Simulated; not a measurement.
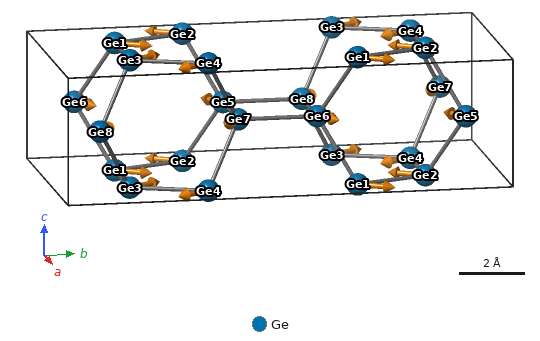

One vibrational mode of crystalline Ge (a generated structure) at the zone centre. Displacements are drawn as orange arrows; their common scale and sign are arbitrary. Style: ball-and-stick. Shown: the conventional cell (2 times the calculation's cell), slightly off an axis. Lengths and directions refer to the drawn axes.

All numbers below come from an electronic-structure code, DFT PBE, scalar-relativistic, plane waves, PAW. Settings: plane-wave cutoff 420 eV; k-point mesh 6 × 6 × 10; occupations gaussian; smearing width 0.1 eV; no spin polarisation.

Frequencies are those without the non-analytic (LO–TO) term.

**What mode is this, and where does it lie in the spectrum?**

This is the A_g mode at 24.3 meV, optical level 10 of 20, counted from below (close levels taken together), Raman-active by symmetry. Atoms of one kind move against one another, with no net shift of any sublattice.

The PBE phonon run behind this needed 10 min of wall time on 4 threads of Arm Neoverse V2, with a peak memory of 4 GiB. Command: `dft run input.yaml --threads 4 --pin off --max-ram 8192MiB --backend cpu --events-out ev --progress --plain --runs-dir out`. The host was shared, and the program was a development build.
